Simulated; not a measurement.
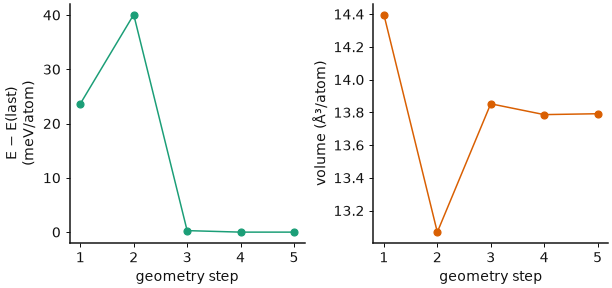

History of a geometry optimisation. Atoms and cell relax. A closing SCF on a freshly chosen basis isn't drawn.

```
crystal:
  lattice:
    - [0.0, 1.930853, 1.930853]
    - [1.930853, 0.0, 1.930853]
    - [1.930853, 1.930853, 0.0]
  atoms:
    - { symbol: Ru, position: [0.0, 0.0, 0.0] }
  symmetry: { tolerance: 0.0003 }
kpoints:
  mp_grid: { grid: [8, 8, 8], shift: [0, 0, 0] }
magnetization:
  spin_polarized: false
scf:
  occupations: { method: fermi_dirac, width: 0.0412 }
  mixing: { algorithm: anderson, beta: 0.2, ndim: 4 }
hamiltonian:
  pseudopotentials: { kind: paw }
  xc: pbe
basis:
  ecutwfc: 500
output:
  forces: true
  stress: true
  eigenvalues: true
relax:
  max_steps: 40
  cell: {}
```

Run as:
```bash
dft run input.yaml --threads 1 --pin off --max-ram 2560MiB --backend cpu --events-out ev --progress --plain --runs-dir out
```

How did it end, and what did it gain?

The optimisation met its thresholds at geometry 5, counting the start as the first. The energy fell by about 24 meV/atom from the first step to the last. Step 2 went uphill and was rejected by the line search. All forces vanish by symmetry, so only the cell moves.

Was the starting cell too large or too small?

The volume shrinks from 14.4 to 13.8 Å³ per atom (−4 %), overshooting to 13.1 at step 2. The start was expanded.

Time and hardware: the run behind this took 4.3 s of wall time on one thread (processor not recorded). The program was a development build.
